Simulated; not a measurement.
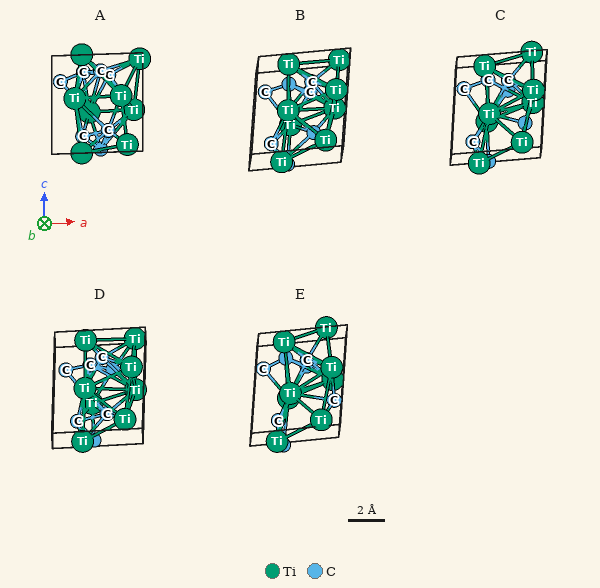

5 geometries from one relaxation of an amorphous cell of composition TiC (coarse preliminary run), in shuffled order. A ball-and-stick model of the cell of the calculation, reduced to other axes, seen along the b axis. Lengths and directions refer to the drawn axes.

Case: atoms packed at random at 1.00 times the crystal's volume.

All numbers below come from DFT PBE, scalar-relativistic, plane waves, PAW. Set-up: plane-wave cutoff 420 eV; k-point mesh 3 × 3 × 3; occupations gaussian; smearing width 0.1 eV; no spin polarisation; cell and atoms relaxed; force threshold 0.04 eV/Å; at most 70 steps.

> Put them in the order of the run, from the start to the converged end.

A, D, B, C, E. They are steps 0, 5, 13, 20, 37, at +1077 meV per atom, +368 meV per atom, +152 meV per atom, +62.6 meV per atom relative to the last. The largest move relative to the cell is that of a C atom, 1.79 Å roughly along [3 −1 1]. By element the largest moves are C 1.79 Å, Ti 1.12 Å. Cell: a 5.085 → 4.979 Å (−2.1 %), b 5.128 → 5.959 Å (+16.2 %), c 5.484 → 5.580 Å (+1.8 %), α 87.1° → 101.6°, β 87.8° → 80.6°, γ 85.7° → 88.0°. Volume +12.1 %. Some distances before and after: C–C 1.686 → 4.202 Å, Ti–Ti 4.984 → 2.742 Å, C–C 1.506 → 3.623 Å, C–Ti 2.879 → 4.560 Å. New near contacts form: C–Ti (3.19 → 2.36 Å), C–Ti (3.39 → 2.32 Å), Ti–Ti (3.67 → 3.05 Å), Ti–Ti (3.78 → 3.01 Å). Near contacts open: C–C (1.49 → 2.46 Å), C–C (1.51 → 2.50 Å), C–C (1.51 → 3.62 Å), C–Ti (2.33 → 3.66 Å). Among the angles between lasting bonds that change: Ti–C–Ti 176.2° → 72.4°, Ti–C–C 73.1° → 147.1°, C–C–C 59.3° → 115.2°. The energy falls by 1077 meV per atom in 32 accepted moves (37 points after the start). Largest force component: 5.2 eV/Å at the start, 0.037 eV/Å at the end. The pressure goes from 15.19 to −0.03 GPa. The line search rejected the trial steps at points 10, 32, 35 of the run, counted from 0. The SCF was repeated twice at an unchanged geometry on a basis and grid sized afresh for the cell, which shifted the energy by 28.2 meV per atom at most. The run took 3.2 min on 2 threads of Intel(R) Xeon(R) 6975P-C (Granite Rapids), on a shared host, peak memory 0.53 GiB.

Limits of the set-up: the k-point mesh may be coarse for a cell with partly filled bands; the periodic images lie only 5.1 Å apart, so the values are limited by the cell's size.
